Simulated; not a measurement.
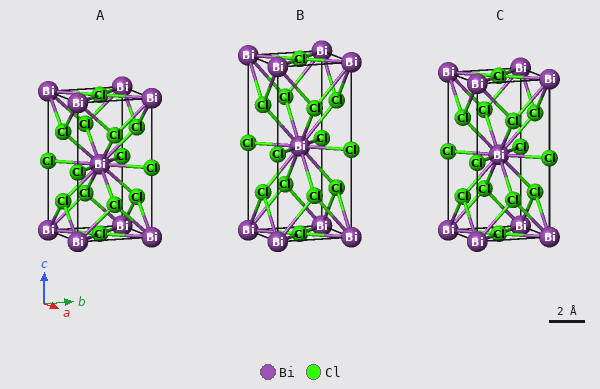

3 geometries from one relaxation of a crystal of BiCl3 (built on the TiAl3 (D0_22)_139 type) (coarse preliminary run), in shuffled order. The picture is a ball-and-stick view of the conventional cell (2 times the calculation's cell), seen slightly off an axis. Lengths and directions refer to the drawn axes.

Case: TiAl3 (D0_22) type (I4/mmm, No. 139).

Level of theory: DFT PBE, scalar-relativistic, plane waves, PAW. Set-up: plane-wave cutoff 420 eV; k-point mesh 6 × 6 × 6; occupations gaussian; smearing width 0.1 eV; no spin polarisation; cell and atoms relaxed; force threshold 0.04 eV/Å; at most 70 steps.

**Put them in the order of the run, from the start to the converged end.**

B, C, A. They are steps 0, 2, 6, at +1.093 eV per cell of the calculation, +0.302 eV per cell of the calculation relative to the last. After 5 accepted moves (6 points after the start) the energy has fallen by 1.093 eV per cell of the calculation. All forces vanish by symmetry, so only the cell relaxes. The pressure goes from −6.70 to −0.01 GPa. The SCF was repeated once at an unchanged geometry on a basis and grid sized afresh for the cell, which shifted the energy by 0.9 meV per cell of the calculation at most. The atoms keep their places relative to the cell (all moves are under 0.005 Å). The drawn cell changes as follows: a = b 4.614 → 4.629 Å (+0.3 %), c 10.307 → 8.187 Å (−20.6 %); the volume changes by −20.1 %. Some distances before and after: Bi–Cl 3.459 → 3.090 Å, Bi–Cl 3.263 → 3.273 Å. The space group stays I4/mmm (No. 139). Cost: 34 s on 1 thread of Arm Neoverse V1 (shared host), peak memory 0.42 GiB.
